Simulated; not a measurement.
# Band-structure calculation, with input and output: BeS

The run: band-structure calculation of BeS (I-4m2, 2 atoms in the cell). Method and program: DFT, r2SCAN, plane waves, PAW, no spin polarisation.

The structure was built on a prototype by a generator. The geometry comes from this level: r2SCAN (a point of a series of strains). It belongs to a series of runs on one base structure; here: epitaxial_xy strain -1.0%.

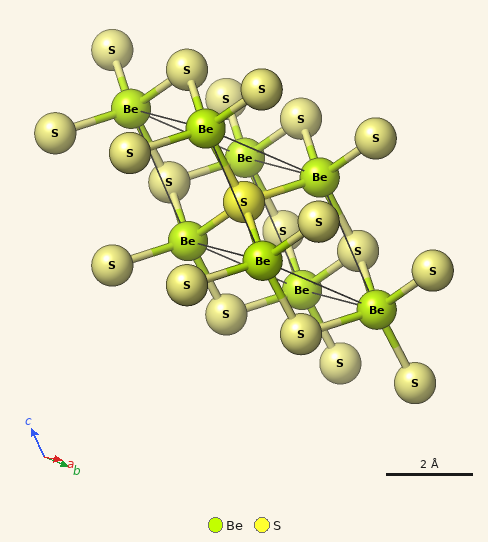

*The input geometry (ball-and-stick view of the reduced cell, seen at an oblique angle; neighbours outside the cell are drawn fainter). An atom can appear more than once, as a periodic image.*

Near neighbours in the periodic cell (some may lie outside the picture): Be has 4 S at 2.10 Å; S has 4 Be at 2.10 Å.

Results in brief:

| quantity | value |
| --- | --- |
| outcome | converged |
| space group (tolerance 0.01 Å) | I-4m2 (119) |
| electrons treated | 8 |
| free energy | −1001.5930 eV |
| Fermi energy | 5.177 eV |
| gap on the k-point mesh | 3.48 eV |
| pressure | 1.24 GPa |
| largest force (length of the vector) | under 0.001 eV/Å |
| hardware | 2 threads of AMD EPYC (Zen 3), 264 GiB of memory available, shared host |
| wall time | 2.9 s (CPU time 5.3 s) |
| peak memory | 0.55 GiB |

Input file:
```yaml
crystal:
  lattice:
    - [0.0, 2.409963168, 2.4530041424]
    - [2.409963168, 0.0, 2.4530041424]
    - [2.409963168, 2.409963168, 0.0]
  atoms:
    - { symbol: Be, position: [0.0, 0.0, 0.0] }
    - { symbol: S, position: [0.25, 0.25, 0.25] }
kpoints:
  mp_grid: { grid: [10, 10, 10] }
  band_path:
    path:
      - [0.0, 0.0, 0.0]
      - [-0.5, -0.5, 0.0]
      - [-0.375, -0.375, 0.25]
      - [-0.375, 0.0, 0.375]
      - [0.0, 0.0, 0.5]
      - [-0.5, -0.25, 0.25]
      - [-0.0375, 0.0, 0.0375]
      - [0.0, 0.5, 0.5]
    npoints: 1
hamiltonian:
  xc: r2scan
scf:
  occupations: { method: fixed }
  n_extra_bands: 4
output:
  forces: true
  stress: true
  eigenvalues: true
  write_density: true
  write_potential: true
  elf: true
  volumetric_format: npy
```

Launched with:
```bash
dft run input.yaml --threads 2 --pin off --max-ram 18432MiB --backend cpu --events-out ev --progress --plain --runs-dir out
```

Log:
```
scf.n_extra_bands = 4 over 4 filled bands (N_el = 8.0): the run solves 8 bands
Engine: dft, x86_64-unknown-linux-gnu
Pseudopotentials: kind: paw
Pseudopotential: Be, paw, valence charge 2, recommended cutoff 500 eV (meta_gga), Be.paw
Pseudopotential: S, paw, valence charge 6, recommended cutoff 500 eV (meta_gga), S.paw
Functional definition: r2SCAN
  parameter k0 = 0.174
  parameter k1 = 0.065
  parameter a1 = 4.9479
  exchange = r2scan_x(k0 = k0, k1 = k1, a1 = a1)
  correlation = r2scan_c
Crystal: 2 atoms, lattice volume = 28.494 Å³
Basis set: ecut = 500 eV, 725 PW (Γ), exchange–correlation on 108×108×100 points (64 copies of the dense FFT grid, shifted against one another)
Bands: 8, of which v1, the nominal top of the filled ones, is band 4 counted from 1 (3 counted from 0)
Symmetry: 8 space group operations
Space group: I-4m2 (ITA 119), of the structure as read, at distance tolerance 3.1e-5 Å
k-points: 102 of 1000 (time reversal used)
Non-local potential: Be, projectors of the file, l = 0: 2, l = 1: 2, l = 2: 1
Non-local potential: S, projectors of the file, l = 0: 2, l = 1: 2, l = 2: 2
PAW form: soft (Blöchl's): semilocal exchange-correlation on the pseudo side does not see the compensation charge
PAW frozen core: Be, regenerated for the run's functional (the file was generated under x = pbe(κ = 0.804, μ = 0.2195149727645171), c = pbe(β = 0.06672455060314922))
PAW frozen core: S, regenerated for the run's functional (the file was generated under x = pbe(κ = 0.804, μ = 0.2195149727645171), c = pbe(β = 0.06672455060314922))
PAW one-centre angular grid: Be, 302 points (default); XC on 255 of its mesh's 2635 points in the sphere
PAW one-centre angular grid: S, 302 points (default); XC on 160 Gauss nodes
Initial density: superposition of atomic densities (neutral atoms: chi_scale 0, normalization atom), corrected by the library's trained network
Initial wavefunctions: pseudopotential atomic-orbital guess
Functional: x = r2scan, c = r2scan; τ floored in thin density (d = 2e-4 eV/Å³)
SCF iter   1: F=—  HF=-1001.518558 eV  |F-HF|=—  |Δ(HF+E_count)|=         —  Δρ=4.80e-3  dr2=5.26e-3  dr2_τ=2.99e-2  ethr=1.77e-3  ⟨swp⟩=4.4  Hψ=5882  notcnv=0  defer=164
preconditioner: auto → none  [insulator: Δε(μ)=3.385 eV  Ē_g=13.646 eV  n_scr=0 (ndim 8)  ℏωp=19.7 eV  f_vac=0.000  ε∞_Penn≈3.1]
SCF iter   2: F=—  HF=-1001.592408 eV  |F-HF|=—  |Δ(HF+E_count)|=   7.38e-2  Δρ=3.09e-3  dr2=2.13e-3  dr2_τ=2.92e-5  ethr=6.58e-5  ⟨swp⟩=2.2  Hψ=2273  notcnv=0  defer=195
SCF iter   3: F=—  HF=-1001.593019 eV  |F-HF|=—  |Δ(HF+E_count)|=   6.11e-4  Δρ=1.46e-3  dr2=8.86e-4  dr2_τ=3.63e-5  ethr=2.66e-5  ⟨swp⟩=2.0  Hψ=1423  notcnv=0  defer=200
SCF iter   4: F=—  HF=-1001.592989 eV  |F-HF|=—  |Δ(HF+E_count)|=   3.01e-5  Δρ=3.90e-4  dr2=6.31e-5  dr2_τ=6.18e-7  ethr=1.11e-5  ⟨swp⟩=2.9  Hψ=1409  notcnv=0  defer=203
SCF iter   5: F=—  HF=-1001.592996 eV  |F-HF|=—  |Δ(HF+E_count)|=   7.34e-6  Δρ=1.76e-5  dr2=4.69e-8  dr2_τ=4.96e-9  ethr=7.88e-7  ⟨swp⟩=2.0  Hψ=1188  notcnv=0  defer=202
SCF iter   6: F=-1001.592997 eV  HF=-1001.592997 eV  |F-HF|=1.03e-9  |Δ(HF+E_count)|=   1.63e-7  Δρ=3.22e-6  dr2=2.93e-9  dr2_τ=2.38e-10  ethr=5.87e-10  ⟨swp⟩=8.2  Hψ=6278  notcnv=0
SCF 1 converged in 6 iterations: F = -1001.592997 eV  dr2 = 2.93e-9
  greatest PAW one-centre occupation: 0.869 electrons in one spin orbital (limit 2), on the S atom at site 1 (counted from 0), in its partial waves of l = 0
```

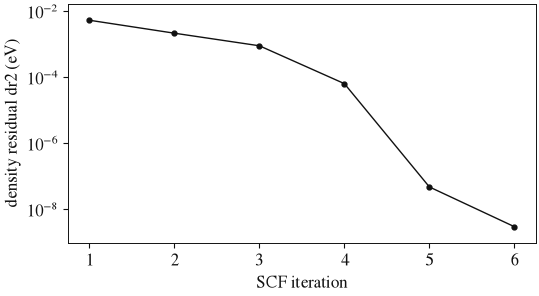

*Convergence of the self-consistent field: density residual dr2 against the SCF iteration.*

The residual falls at every step.

```
NSCF: frozen V_eff on 8 k-points
SCF converged after 6 iterations
Free energy (F): -1001.592997 eV
Harris-Foulkes:  -1001.592997 eV  (|F-HF|=1.03e-9)
Internal energy: -1001.592997 eV  (E = F + TS)
E sigma→0 (E₀):  -1001.592997 eV
Fermi energy:    5.176512 eV
--- Per-component energies (eV) ---
  E_band       = -1.661381
  E_kinetic    = 128.241191
  E_local      = -115.172759  (includes V_loc(G=0)·N_el)
  E_nonlocal   = 32.340210
  E_hartree    = 35.833753
  E_xc         = -111.341131
  E_vxc        = -117.622702  (∫ρ·V_xc dr)
  E_paw        = -670.447372  (= ΣΔE_a)
  E_vpaw       = -6.426838  (= ΣTr[D̂ρ^β])
  E_aug_tail   = 0.000001  (compensation charges beyond the density's cutoff)
  E_vtau       = 5.312473  (kinetic-family band-sum trace: ∫τ·v_τ [+ j·A + Jᵃ·Aᵃ] dr)
  E_ewald      = -300.925094
  E_core_change = -0.121794  (= ΣΔE_core)
  E_smearing   = -0.000000  (= −TS)
  E_closure    = 0.000000  (closes the sum)
  Σ components = -1001.592997   (vs F -1001.592997, Δ=0.00e0)
--- Forces (eV/Å), atoms counted from 1 ---
  atom   1  Be     0.00000000    -0.00000000     0.00000000
  atom   2  S      0.00000000     0.00000000     0.00000000
  max |Σ_I F_I| component: 2.43e-16 eV/Å
--- Stress (GPa, compression-positive) ---
        1.857005      -0.000000       0.000000
       -0.000000       1.857005       0.000000
       -0.000000       0.000000      -0.002403
  P = ⅓ Tr σ = 1.2372 GPa (12.372 kbar)
--- Band table (eV; the first three rows and the last of 102) ---
  k-point 0: bands = ["-9.1646", "5.0743", "5.1765", "5.1765", "11.3646", "11.3646", "11.3854", "11.8348"]
  k-point 1: bands = ["-9.0449", "4.3109", "4.9697", "5.0488", "11.3783", "11.6154", "11.6310", "12.6626"]
  k-point 2: bands = ["-8.7036", "2.6308", "4.6448", "4.7560", "11.3379", "12.1129", "12.1322", "14.3755"]
  k-point 101: bands = ["-6.9674", "-0.1416", "2.5219", "2.5219", "8.8024", "10.6084", "18.9445", "18.9445"]
```

File bands.tsv:
```
# k_distance	band_0	band_1	band_2	band_3	band_4	band_5	band_6	band_7
# fermi_ev = 5.176512
# lock_threshold_ev = 1e-6
# [0, 0, 0] at k_distance = 0.000000
# [-0.5, -0.5, 0] at k_distance = 1.280712
# [-0.375, -0.375, 0.25] at k_distance = 1.741599
# [-0.375, 0, 0.375] at k_distance = 2.537562
# [0, 0, 0.5] at k_distance = 3.333524
# [-0.5, -0.25, 0.25] at k_distance = 4.247247
# [-0.0375, 0, 0.0375] at k_distance = 5.555054
# [0, 0.5, 0.5] at k_distance = 6.764690
# levels_relative_to = fermi_ev
# free_energy_ev = -1001.592997
# largest_residual_norms_ev = 9.781e-4 9.030e-4 1.164e-3 1.148e-3 1.227e-3 1.798e-3 1.036e-3 1.463e-3
0.000000	-14.341087	-0.102216	0.000000	0.000000	6.188105	6.188105	6.208845	6.658305
1.280712	-12.143912	-5.318119	-2.654579	-2.654579	3.625864	5.431916	13.768031	13.768031
1.741599	-12.131338	-4.819418	-4.225804	-2.186955	4.914226	8.191641	11.349975	12.092926
2.537562	-12.083118	-4.719569	-4.245597	-2.337408	4.745003	7.945674	11.300843	12.168008
3.333524	-12.658254	-6.006216	-1.180701	-1.008054	6.016945	7.014416	7.154043	12.040236
4.247247	-12.042464	-4.460407	-4.005311	-3.452303	6.985582	8.714098	9.316356	9.526992
5.555054	-14.296184	-0.357259	-0.128173	-0.060620	6.204824	6.256431	6.345734	6.978863
6.764690	-12.055185	-5.195030	-2.818001	-2.786838	3.480648	5.263989	13.671851	13.828381
```

File rho_z.tsv:
```
# z_ang	rho[e/angstrom^3]
# format = dft-planar-average/11
# lattice	0.000000000	2.409963168	2.453004142
# lattice	2.409963168	0.000000000	2.453004142
# lattice	2.409963168	2.409963168	0.000000000
# sites	2
# site	4	0.000000000	0.000000000	0.000000000
# site	16	1.204981584	1.204981584	1.226502071
0.000000	3.128763e-1
0.136328	3.694743e-1
0.272656	4.170685e-1
0.408984	4.473985e-1
0.545312	4.571332e-1
0.681641	4.494638e-1
0.817969	4.321276e-1
0.954297	4.128236e-1
1.090625	3.948808e-1
1.226953	3.761067e-1
1.363281	3.516306e-1
1.499609	3.184507e-1
1.635937	2.780564e-1
1.772265	2.354722e-1
1.908593	1.962645e-1
2.044922	1.641551e-1
2.181250	1.404950e-1
2.317578	1.251715e-1
2.453906	1.177524e-1
2.590234	1.180495e-1
2.726562	1.262956e-1
2.862890	1.432349e-1
2.999218	1.700698e-1
3.135546	2.079629e-1
3.271874	2.566772e-1
```

File v_z.tsv:
```
# z_ang	v_es[eV]	v_tot[eV]
# format = dft-planar-average/11
# xc	r2scan
# density_cutoff_ev	2000
# datasets	Be=:simpson_from_first_knot:soft:shift=0	S=:simpson_from_first_knot:soft:shift=0
# lattice	0.000000000	2.409963168	2.453004142
# lattice	2.409963168	0.000000000	2.453004142
# lattice	2.409963168	2.409963168	0.000000000
# sites	2
# site	4	0.000000000	0.000000000	0.000000000
# site	16	1.204981584	1.204981584	1.226502071
0.000000	-1.200214e0	-1.256637e1
0.136328	-2.505249e0	-1.447463e1
0.272656	-3.345264e0	-1.576819e1
0.408984	-3.572781e0	-1.630643e1
0.545312	-3.246596e0	-1.621091e1
0.681641	-2.586647e0	-1.567498e1
0.817969	-1.851115e0	-1.487292e1
0.954297	-1.178940e0	-1.390182e1
1.090625	-4.598372e-1	-1.268991e1
1.226953	4.780188e-1	-1.119184e1
1.363281	1.745184e0	-9.356049e0
1.499609	3.362732e0	-7.133271e0
1.635937	5.135218e0	-4.751615e0
1.772265	6.715732e0	-2.572577e0
1.908593	7.824574e0	-9.080174e-1
2.044922	8.405196e0	1.137043e-1
2.181250	8.574714e0	6.113305e-1
2.317578	8.424830e0	6.843495e-1
2.453906	8.002958e0	4.421284e-1
2.590234	7.264723e0	-2.105535e-1
2.726562	6.154603e0	-1.587707e0
2.862890	4.790217e0	-3.562578e0
2.999218	3.321165e0	-5.775513e0
3.135546	1.831168e0	-8.064295e0
3.271874	3.098399e-1	-1.036069e1
```

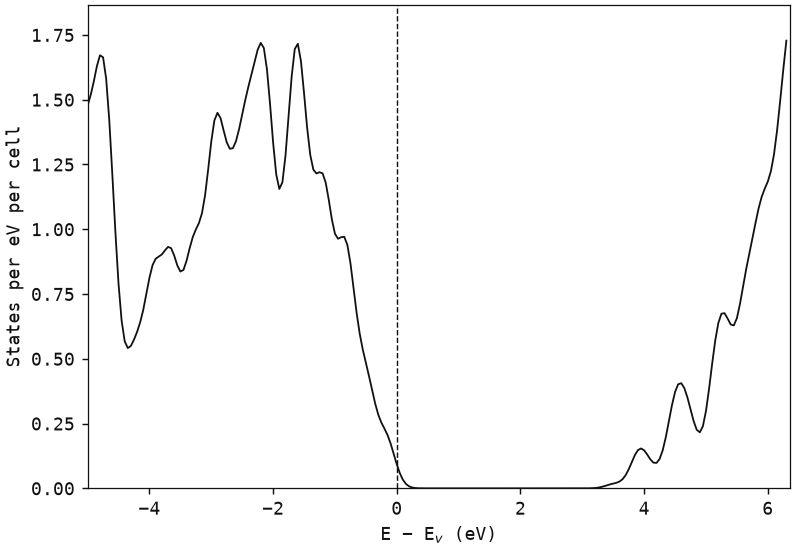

*Density of states (the curve is built from the levels of the k mesh with Gaussians 0.3 eV wide, which also blur the band edges), with energies from the valence-band top.*

There is a gap of 3.48 eV on the k-point mesh. Small ripples come from the finite k-point mesh.

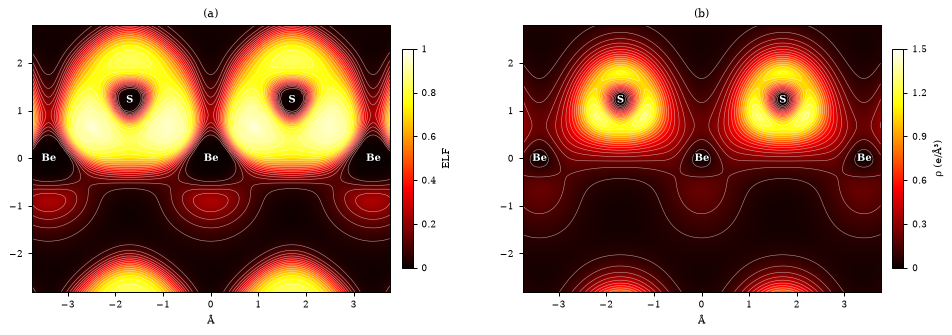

*(a) electron localisation function; (b) valence electron density on the (010) plane of the conventional cell.*

Atoms in the plane: Be and S. Away from the nuclei the density in this plane falls to 0.02 e/Å³ at its lowest. In a PAW calculation such maps are meaningful between the atoms, not at the nuclei.
